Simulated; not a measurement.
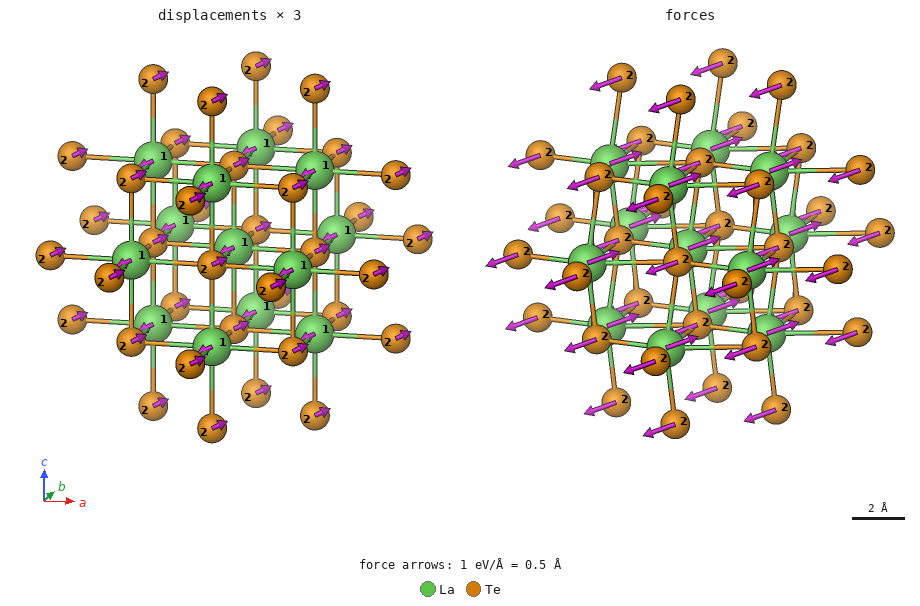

Left: crystalline LaTe (built on the rocksalt type), with purple arrows for the displacements applied to it (without the part that the change of the cell carries along). Right: the displaced structure with the computed forces. Besides, the cell is strained by +1.4 % along [2 −2 1], +0.4 % along [1 2 2], −2.8 % along [2 1 −2] (volume −1.0 %). A ball-and-stick model of the conventional cell (4 times the calculation's cell), seen slightly off an axis. Lengths and directions refer to the drawn axes.

The calculation used DFT r2SCAN, scalar-relativistic, plane waves, PAW. (plane-wave cutoff 500 eV; k-point mesh 10 × 10 × 10; occupations gaussian; smearing width 0.05 eV; no spin polarisation)

**Where do the forces point?**

Atoms are displaced by 0.23 Å relative to the cell: La1 0.23 Å along [−2 −1 −1], Te2 0.23 Å along [2 1 1]. No relaxation follows. Some distances before and after: La–Te 3.247 → 2.868 to 3.603 Å. The space group (tolerance 0.01 Å) goes from Fm-3m (No. 225) to P1 (No. 1). It costs 311 meV per atom. The pressure goes from 0.0 to 4.9 GPa. The principal stresses (compression positive) are 10.6 GPa roughly along [3 0 −1], 3.0 GPa along [0 2 −3], 1.1 GPa along [1 3 2]. The largest forces, 2.7 eV/Å, act on La1 and Te2; on Te2 it points along [−3 −1 −1]. The forces point straight back along the displacements (cosine −0.99). It is metallic before and after.

Cost: of two timed runs behind this (r2SCAN single point; inputs of 2 atoms), the shorter took 2.6 s of wall time and the longer 33 s, on 2 threads of Intel Xeon 6975P-C (Granite Rapids). Launch command: `dft run input.yaml --threads 2 --pin off --max-ram 3072MiB --backend cpu --events-out ev --progress --plain --runs-dir out`. The hosts were shared with other jobs. The program was a development build.
